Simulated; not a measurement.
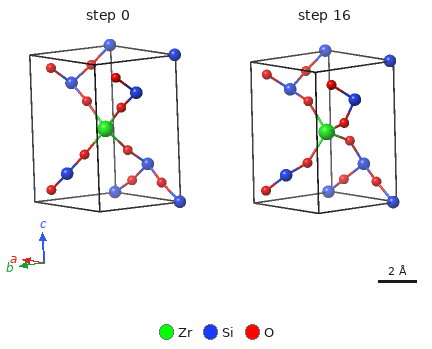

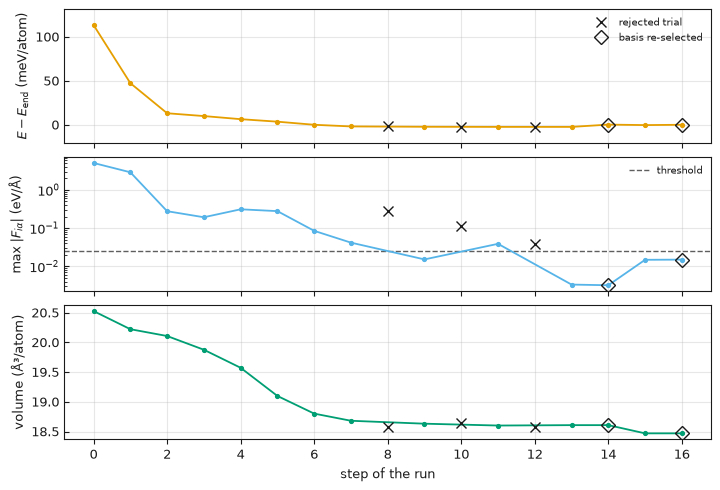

First and last geometry of a relaxation of crystalline ZrSi₃O₈ (a generated structure, set up in P1) (coarse preliminary run), with the history of the run. The picture is a ball-and-stick view of the cell of the calculation, seen from a free direction.

Computed with DFT PBE, scalar-relativistic, plane waves, PAW. Set-up: plane-wave cutoff 420 eV; k-point mesh 4 × 4 × 2; occupations gaussian; smearing width 0.1 eV; no spin polarisation; cell and atoms relaxed; force threshold 0.025 eV/Å; at most 60 steps.

Did the run converge, and what did it change?

Answer. It converged. The largest move relative to the cell is that of an O atom, 0.74 Å along [−3 1 −2]. By element the largest moves are O 0.74 Å, Si 0.22 Å, Zr 0.15 Å. The volume changes by −10.0 %, with a 5.469 → 5.380 Å (−1.6 %), b 5.641 → 5.386 Å (−4.5 %), c 7.994 → 7.650 Å (−4.3 %), α 87.4° → 90.0°, β 90.9° → 90.0°, γ 90.5° → 89.2°. Some distances before and after: O–Si 1.773 → 1.627 Å, O–Si 1.507 → 1.626 Å, O–Si 1.528 → 1.631 Å, O–Si 1.703 → 1.629 Å. Among the angles between lasting bonds that change: Zr–O–Si 172.8° → 141.0°, Zr–O–Si 172.2° → 141.2°, Zr–O–Si 173.4° → 144.2°. The space group, which depends on the tolerance, stays P1 (No. 1). Over 11 accepted moves (16 points after the start) the energy falls by 113 meV per atom. Largest force component: 5.1 eV/Å at the start, 0.015 eV/Å at the end. Pressure: 0.03 GPa at the start and −0.12 GPa at the end. The line search rejected the trial steps at points 8, 10, 12 of the run, counted from 0. The SCF was repeated twice at an unchanged geometry on a basis and grid sized afresh for the cell, which shifted the energy by 2.6 meV per atom at most. Cost: 6.7 min on 1 thread of Arm Neoverse V1, with other jobs on the host, peak memory 0.51 GiB.

```csv
step,"E − E(0), meV/atom","largest force component, eV/Å","pressure, GPa","volume, Å³/atom",note
0,0.00,5.0827,0.03,20.526,
1,-66.04,2.9033,0.71,20.222,
2,-100.24,0.2783,-0.02,20.107,
3,-103.44,0.1932,0.24,19.876,
4,-106.96,0.3119,-0.21,19.572,
5,-109.82,0.2794,-0.60,19.098,
6,-113.32,0.0852,-0.07,18.801,
7,-115.21,0.0419,-0.01,18.681,
8,-114.26,0.2774,-1.27,18.581,rejected
9,-115.61,0.0152,0.00,18.632,
10,-115.46,0.1108,-0.48,18.638,rejected
11,-115.75,0.0390,0.02,18.600,
12,-115.80,0.0383,-0.04,18.579,rejected
13,-115.76,0.0033,0.00,18.607,
14,-113.13,0.0032,-0.30,18.607,"same geometry, new basis"
15,-113.69,0.0149,-0.10,18.469,
16,-113.33,0.0151,-0.12,18.469,"same geometry, new basis"
```
